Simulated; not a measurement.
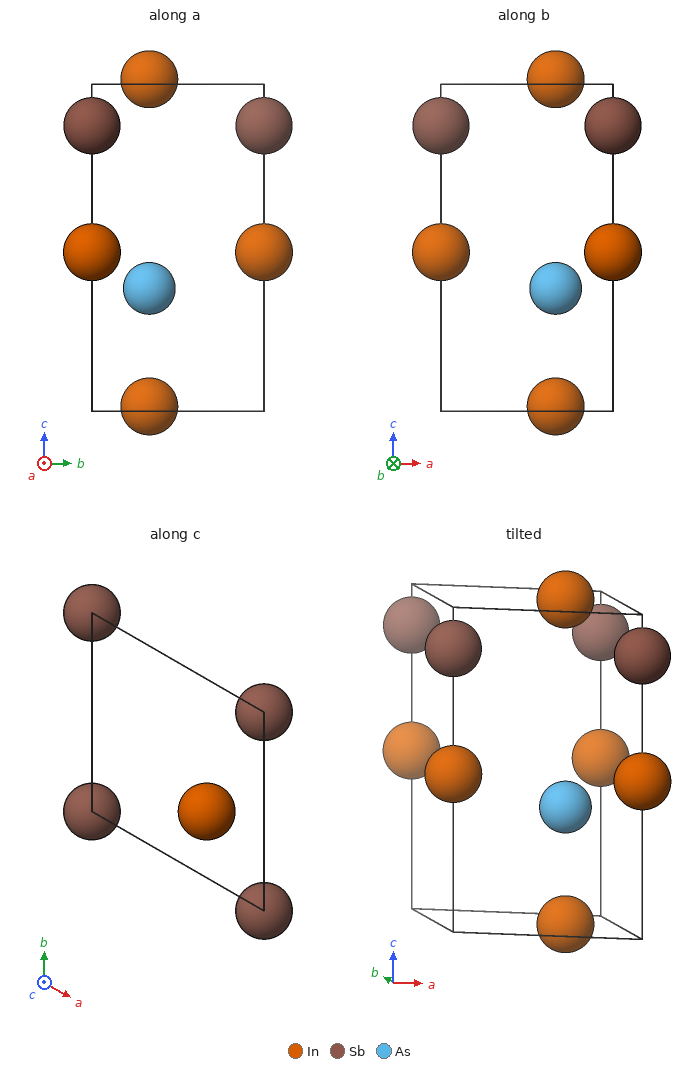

Drawn in the spheres-only manner and seen along the a axis, along the b axis, along the c axis and slightly off an axis. The conventional unit cell is drawn as a box.

Lattice parameters: a = 4.524 Å, b = 4.524 Å, c = 7.450 Å, α = 90.00°, β = 90.00°, γ = 120.00°.

### Turn the picture into a table of Wyckoff sites, with free fractional coordinates to two decimals.

Space group P3m1 (No. 156).
```tsv
atom	site	x	y	z
In	1a	0.00	0.00	0.49
In	1c	0.6667	0.3333	0.02
Sb	1a	0.00	0.00	0.87
As	1c	0.6667	0.3333	0.38
```

The cell started as a structure type filled with these elements by a generator (whether the compound takes this form wasn't checked). Earlier steps of the study may have refined or changed the cell and positions. A calculation with the program used it as input.

Time and hardware: the PBE single point behind this (8 atoms in its input) took 23 s (wall time) on one thread of Arm Neoverse V1, with a peak memory of 0.55 GiB. The host was shared with other jobs. The program was a development build.
